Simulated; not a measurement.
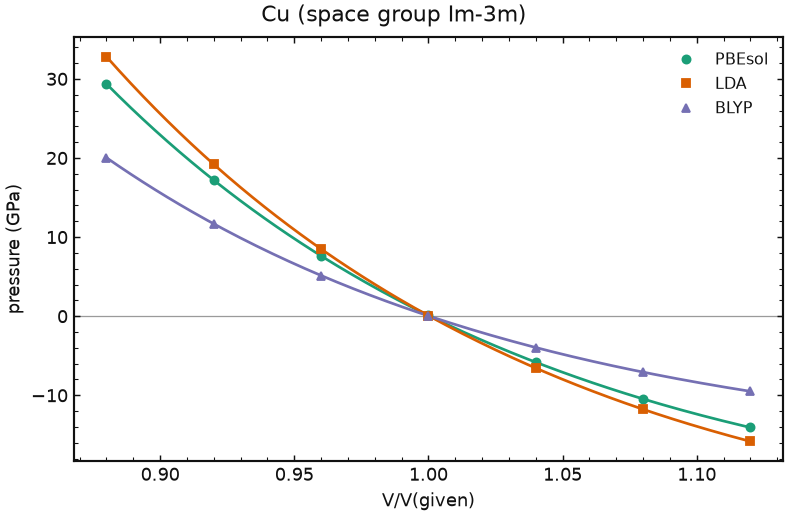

Figure. Pressure against V/V(given), with one curve for each functional, for Cu (space group Im-3m).

Settings that differ: PBEsol: k mesh 17×17×17; LDA: k mesh 18×18×18; BLYP: k mesh 17×17×17; V(given) differs: PBEsol 11.35 Å³/atom, LDA 10.93 Å³/atom, BLYP 12.76 Å³/atom.

The fitted equilibrium volumes, smallest first, are LDA 10.93, PBEsol 11.35, BLYP 12.76 Å³/atom. The fitted bulk moduli, smallest first, are BLYP 112, PBEsol 166, LDA 186 GPa. For PBEsol, the pressure falls from 29.36 GPa at V/V(given) 0.88 to −14.07 GPa at 1.12, and changes sign near 1.00. For LDA, the pressure falls from 32.80 GPa at V/V(given) 0.88 to −15.83 GPa at 1.12, and changes sign near 1.00. For BLYP, the pressure falls from 20.03 GPa at V/V(given) 0.88 to −9.50 GPa at 1.12, and changes sign near 1.00.

Method: plane-wave DFT, scalar-relativistic PAW made under PBE with cores redone for the functional, no dispersion; the given relaxed cell is scaled uniformly, energy at zero smearing counts from the unscaled cell, pressure at the given Fermi-Dirac smearing is positive in compression. All runs: no spin polarisation.

```csv
setting,value
wave cutoff,420 eV
smearing width,0.1 eV
```

Run times: 21 timed runs behind this took 0.76 to 2.6 s of wall time each (median 1.3 s), on 2 threads of AMD EPYC 7R13 (Zen 3) or Intel Xeon 6975P-C (Granite Rapids), where recorded. Some hosts were shared with other jobs. The program was a development build.
